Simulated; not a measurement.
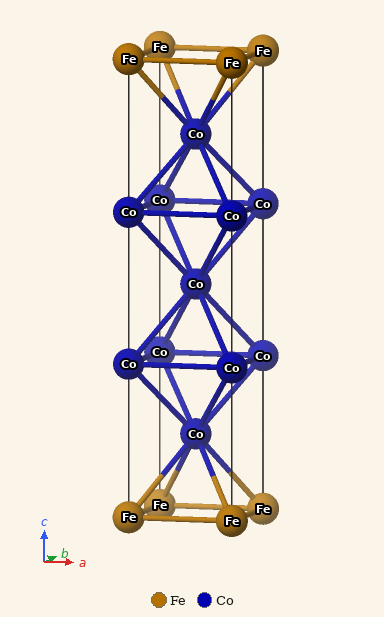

Crystal structure, ball-and-stick style, seen slightly off an axis. The wireframe shows the conventional unit cell. Cell: a = 2.49 Å, b = 2.49 Å, c = 10.68 Å, α = 90.00°, β = 90.00°, γ = 90.00°.

The structure comes from a structure type filled with these elements by a generator (whether the compound takes this form wasn't checked). Earlier steps of the study may have refined or changed the cell and positions. A calculation with the program used it as input.

Question: In words:

Answer: Formula: FeCo₅. The atoms follow space group P4/mmm (No. 123); the Bravais lattice is primitive tetragonal. One cell contains 1 Fe, 5 Co, 6 atoms in all. Fe is coordinated by eight Co and four Fe in a cuboctahedral arrangement (about 2.6 Å to Co, 2.5 Å to Fe). Co takes three kinds of site: 2h with eight Co and four Fe in a cuboctahedral arrangement (about 2.5 Å to Co, 2.6 Å to Fe); 2g with twelve Co in a cuboctahedral arrangement at about 2.5 Å; 1d with twelve Co in a cuboctahedral arrangement at about 2.5 Å. The bonds build a three-dimensional framework.

Results below were computed with an electronic-structure code, DFT PBE, scalar-relativistic, plane waves, PAW; the settings were 420 eV cutoff, k-point mesh 14×14×4, Gaussian smearing of 0.1 eV, collinear spins.

Question: Which atoms carry magnetic moments in this run, and how do they order?

Answer: The state reached is ferromagnetic. Sizes: Fe 2.6 μB and Co 1.7 to 1.8 μB; net moment 10.8 μB in the run's cell of 6 atoms.

Question: What does the calculation say: metal or gapped?

Answer: No gap: in this calculation bands cross the Fermi level.

Question: How charged are the atoms, by the Bader scheme?

Answer: Fe +0.15 e; Co -0.07 to 0.00 e.

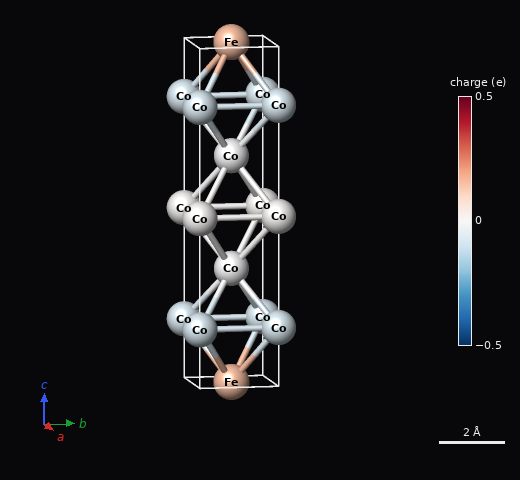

The atoms coloured by those charges. The run's cell of 6 atoms is drawn, so axes and origin can differ from the first picture.

Question: Has the structure come to rest?

Answer: Yes. All forces vanish to within 0.01 eV/Å. The pressure is 0.0 GPa, close to zero.
